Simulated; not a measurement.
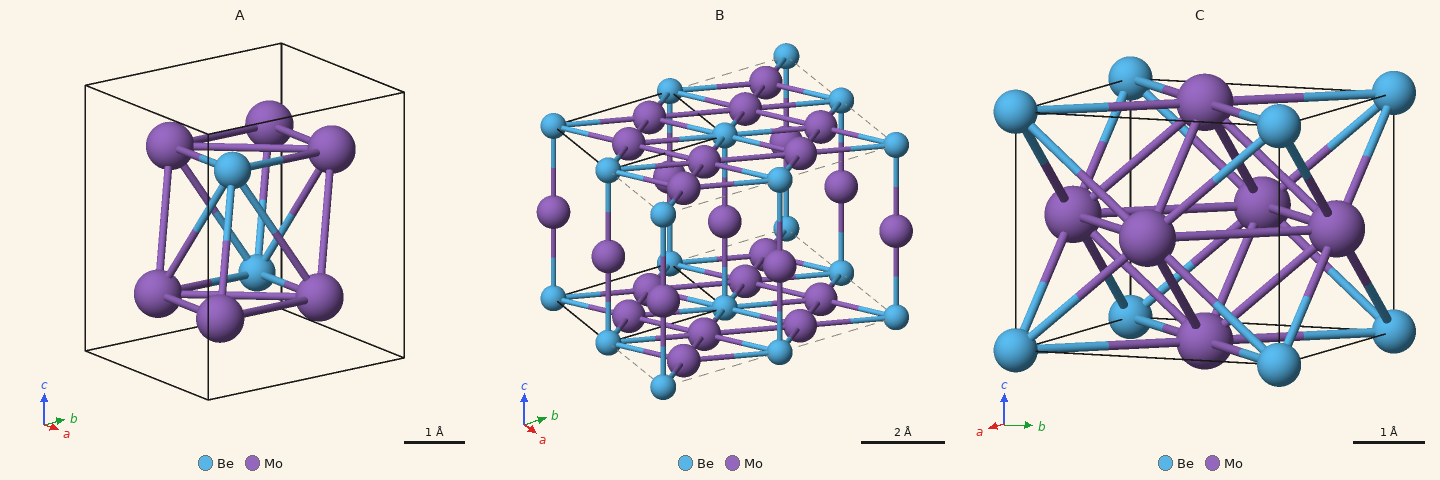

Three structures of BeMo₃, each relaxed to rest (conventional cells in solid outline, small ones repeated, each panel with its own scale). Method: DFT PBE, scalar-relativistic, plane waves, PAW, without spin polarisation.

Give the type and space group of each panel.

A: 8 atoms a cell on a primitive hexagonal lattice, P6_3/mmc; B: 4 atoms a cell on a primitive hexagonal lattice, P6/mmm; C: 4 atoms a cell on a primitive tetragonal lattice, P4/mmm.

Which of these is lowest in energy, and how far above it do the others lie?

C, then A (+25 meV/atom) and B (+1011 meV/atom), energies at zero smearing.

Collect the results in a table.

| panel | structure | E − E(lowest) (meV/atom) | volume (Å³/atom) | gap (eV) |
| --- | --- | --- | --- | --- |
| C | P4/mmm | 0 | 14.2 | metal |
| A | P6_3/mmc | 25 | 14.3 | metal |
| B | P6/mmm | 1011 | 16.7 | metal |

Some of these may be structure types tried for this composition rather than known phases, and the most stable form need not be among them. Gaps are taken on the k-mesh, the band path or extra points of each run.

Timing: 3 timed runs behind this (PBE cell relaxation; inputs of 4 to 8 atoms) needed 31 s to 1.9 min of wall time each, on one thread of Intel Xeon 6975P-C (Granite Rapids). The hosts were shared with other jobs. The program was a development build.
